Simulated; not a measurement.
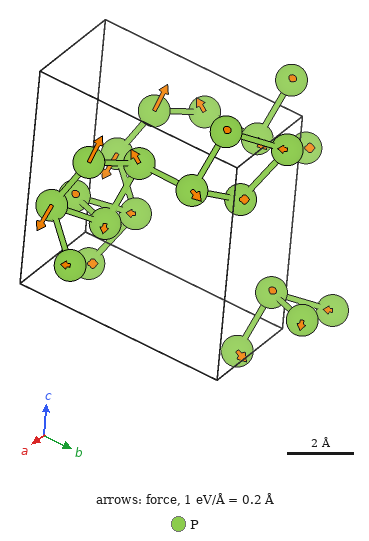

Starting geometry of solid P (a generated structure, set up in P1) (coarse preliminary run) with the computed forces as orange arrows. A ball-and-stick model of the cell of the calculation, seen slightly off an axis.

Theory: DFT PBE, scalar-relativistic, plane waves, PAW. Set-up: plane-wave cutoff 420 eV; k-point mesh 4 × 4 × 4; occupations gaussian; smearing width 0.1 eV; no spin polarisation; cell and atoms relaxed; force threshold 0.025 eV/Å; at most 60 steps.

Is this structure relaxed? If not, where do the atoms go?

Answer. It isn't relaxed: the largest force vector, on a P atom, is 5.00 eV/Å. The final displacements have little in common with the starting forces (cosine between the two patterns 0.21). The energy falls by 1.637 eV per cell of the calculation in 11 accepted moves (14 points after the start). Largest force component: 3.6 eV/Å at the start, 0.014 eV/Å at the end. The pressure goes from 2.41 to 0.00 GPa. The line search rejected the trial steps at points 3, 10 of the run, counted from 0. The SCF was repeated once at an unchanged geometry on a basis and grid sized afresh for the cell, which shifted the energy by 1.3 meV per cell of the calculation at most. A P atom moves most relative to the cell: 0.61 Å along [1 2 3]. The volume changes by −7.2 %, with a 6.316 → 6.435 Å (+1.9 %), b 6.790 → 6.436 Å (−5.2 %), c 6.474 → 6.437 Å (−0.6 %), α 110.0° → 104.6°, β 107.4° → 104.5°, γ 110.3° → 120.0°. Some distances before and after: P–P 2.530 → 2.247 Å, P–P 1.975 → 2.258 Å, P–P 2.103 → 2.248 Å, P–P 2.405 → 2.260 Å. Bond angles that change, for instance: P–P–P 86.3° → 101.1°, P–P–P 104.2° → 91.0°, P–P–P 94.9° → 88.0°. The space group (tolerance 0.01 Å) goes from P1 (No. 1) to I2_12_12_1 (No. 24). The run took 43 s on 4 threads of Intel(R) Xeon(R) 6975P-C (Granite Rapids), with other jobs on the host, peak memory 0.67 GiB.
